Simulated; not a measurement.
BeTe (space group F-43m, No. 216): the end point of a relaxation with DFT, PBE, PAW with the program's default frozen-core files, scalar-relativistic; the starting structure was generated, so it need not be a known form of this composition.

```cif
data_structure
_symmetry_space_group_name_H-M 'F-43m'
_symmetry_Int_Tables_number 216
_cell_length_a 5.6645
_cell_length_b 5.6645
_cell_length_c 5.6645
_cell_angle_alpha 90.000
_cell_angle_beta 90.000
_cell_angle_gamma 90.000
_cell_volume 181.76
loop_
_atom_site_label
_atom_site_type_symbol
_atom_site_symmetry_multiplicity
_atom_site_Wyckoff_symbol
_atom_site_fract_x
_atom_site_fract_y
_atom_site_fract_z
_atom_site_occupancy
Be1 Be 4 a 0.00000 0.00000 0.00000 1
Te1 Te 4 d 0.25000 0.25000 0.75000 1
```

Bonds are taken as Be–Te below 2.8 Å. Simplification: prune 0- and 1-connected atoms, fold 2-connected ones into links.

What net does this leave?

The result is a uninodal 4-connected, three-periodic net: Be and Te are 4-connected nodes. It is the dia net, known from diamond, zinc blende and cristobalite. It is a single net, without interpenetration.

| node | links | point symbol | coordination sequence |
| --- | --- | --- | --- |
| Be and Te | 4 | 6⁶ | 4 12 24 42 64 |

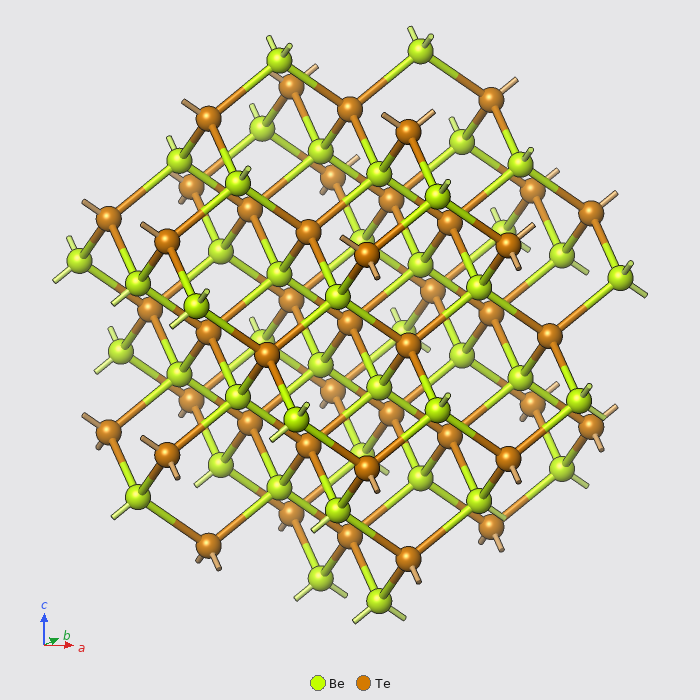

Nodes are coloured by element. Short stubs are edges that leave the cut-out.

The run behind this (2 atoms in its input) took 11 s (wall time) on one thread (processor not recorded). The program was a development build.
